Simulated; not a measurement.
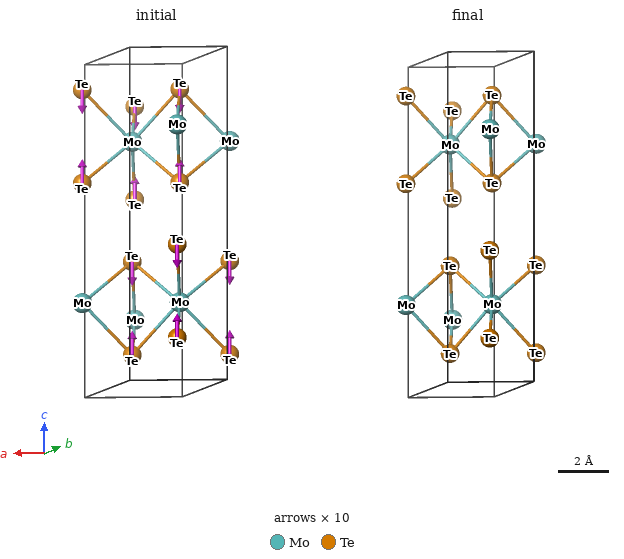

The structure of crystalline Te2Mo (built on the 2H (MoS2) bulk type) before (left) and after (right) a relaxation, at one scale. The purple arrows give the displacements (the part carried along by the change of the cell is left out), magnified 10 times.

The picture is a ball-and-stick view of the cell of the calculation, seen from a free direction.

These are results of DFT, PBE-D3(BJ), plane waves, PAW, not measurements. Settings: plane-wave cutoff 420 eV; k-point mesh 6 × 6 × 2; occupations fermi dirac; smearing width 0.02 eV; no spin polarisation; cell and atoms relaxed; force threshold 0.005 eV/Å.

Question: What changed between the two?

Answer: Over 6 accepted moves (8 points after the start) the energy falls by 499 meV per atom. The largest force component goes from 2.3 to 0.00056 eV/Å. The pressure goes from −16.09 to −0.01 GPa. The line search rejected the trial step at point 3 of the run, counted from 0. The SCF was repeated once at an unchanged geometry on a basis and grid sized afresh for the cell, which shifted the energy by 0.8 meV per atom at most. The largest moves relative to the cell, 0.10 Å, are those of Te atoms. Mo stays in place. Cell: a = b 3.961 → 3.498 Å (−11.7 %), c 13.800 → 13.684 Å (−0.8 %). Volume −22.7 %. Some distances before and after: Te–Te 3.961 → 3.498 Å, Mo–Te 2.995 → 2.716 Å. Among the angles between lasting bonds that change: Te–Mo–Te 80.4° → 84.0°, Te–Mo–Te 82.8° → 80.2°, Mo–Te–Mo 82.8° → 80.2°. The space group stays P6_3/mmc (No. 194).

Cost: the PBE-D3(BJ) relaxation behind this (6 atoms in its input) took 31 s of wall time on 2 threads of AMD EPYC 7R13 (Zen 3). Command: `dft run input.yaml --threads 2 --pin off --max-ram 29491MiB --backend cpu --events-out ev --progress --plain --runs-dir out`. The host was shared with other jobs. The program was a development build.
